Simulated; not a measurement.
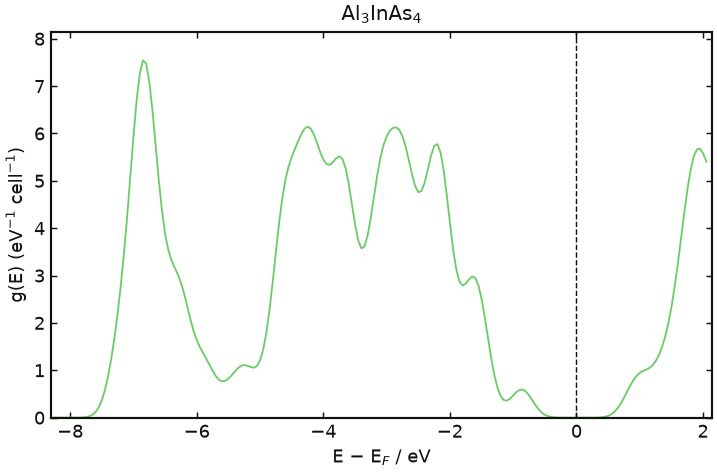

Density of states. Energies are counted from the Fermi level, put mid-gap where there is a gap. The curve is built from the levels of the k mesh with Gaussians 0.4 eV wide, which also blur the band edges.

System: Al3InAs4, space group R3m (No. 160), 8 atoms in the cell.

```xyz
8
Lattice="2.0442 1.1802 13.3739 -2.0442 1.1802 13.3739 0.0000 -2.3604 13.3739" Properties=species:S:1:pos:R:3 pbc="T T T"
Al    2.0442    1.1802   13.2755
Al    0.0000    0.0000   10.0305
Al    0.0000    0.0000   20.1521
In    0.0000    0.0000   30.1130
As    0.0000    0.0000   12.4917
As    0.0000    0.0000   22.6145
As    0.0000    0.0000   32.7498
As    0.0000    0.0000    2.3423
```

Level of theory: DFT, HSE06, plane waves, PAW, no spin polarisation, 4×4×4 k mesh, 420 eV cutoff.

Q: Is there a gap at the Fermi level, and how wide?

A: There is a gap; over the k points computed it is 1.69 eV (indirect; the smallest direct gap is 1.80 eV).

Q: How wide is the upper valence band?

A: The upper group of valence states starts about 6.5 eV under the valence-band top (which lies at −0.8 eV on this axis), with a gap beneath it; it holds about 24 electrons a cell.

Q: Where is the tallest peak of the filled states in the window?

A: Within the window shown, the tallest peak of the filled states lies 6.0 eV under the valence-band top, at about 7.5 states per eV and cell.

The k mesh is coarse, so the curve is spiky and fine features aren't converged.

Time and hardware: the HSE06 single point behind this (8 atoms in its input) took 1.9 min of wall time on one NVIDIA H100 GPU, with 2 threads of AMD EPYC 7R13 (Zen 3). The host was shared with other jobs. The program was a development build.
